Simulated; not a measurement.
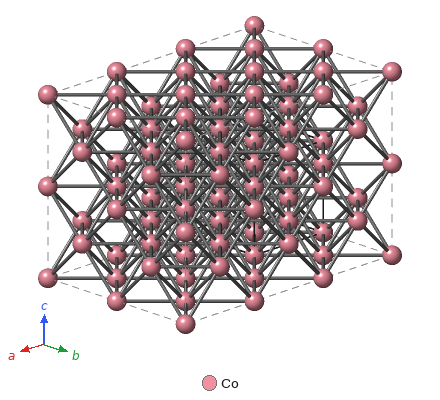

Co (Fm-3m, No. 225): the input geometry of a calculation; the starting structure was generated, so it need not be a known form of this composition.

```
Co
1.0
     3.57355    0.00000    0.00000
     0.00000    3.57355    0.00000
     0.00000    0.00000    3.57355
Co
4
Direct
  0.00000 0.00000 0.00000
  0.00000 0.50000 0.50000
  0.50000 0.00000 0.50000
  0.50000 0.50000 0.00000
```

**What will a dark-field STEM-like image along [221] show? Simulation: incoherent imaging, intensity Z^1.7 per atom, probe width 0.56 Å, thin sample. The probe carries 15 % of its weight in a tail 2.5 times as wide. The display is stretched by a gamma of 0.8; percentages refer to the linear signal.**

The columns repeat on a centred rectangular net of 0.84 × 2.53 Å (plane group c2mm). All columns are alike (Co). The shortest distance between visible columns is 0.84 Å in projection. Along the beam the structure repeats every 10.72 Å (by the cell; the image doesn't show it).

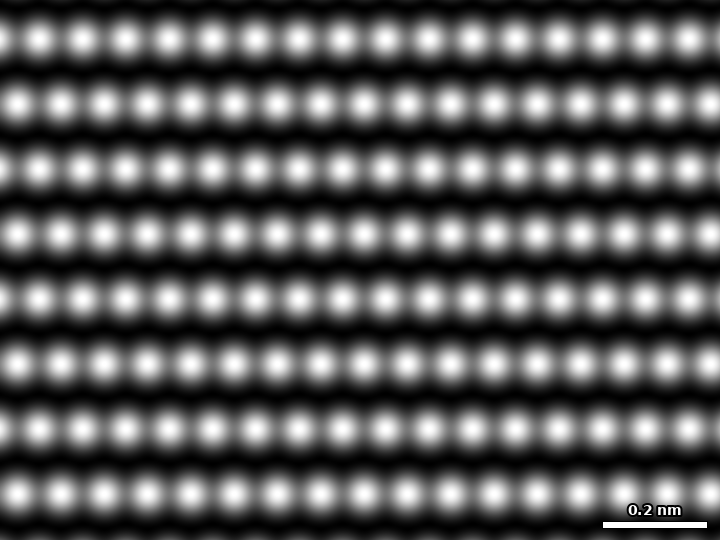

The simulated image.

Timing: the calculation behind this took 6.1 s of wall time on 2 threads of Arm Neoverse V1. The host was shared, so the time is rough. The program was a development build.
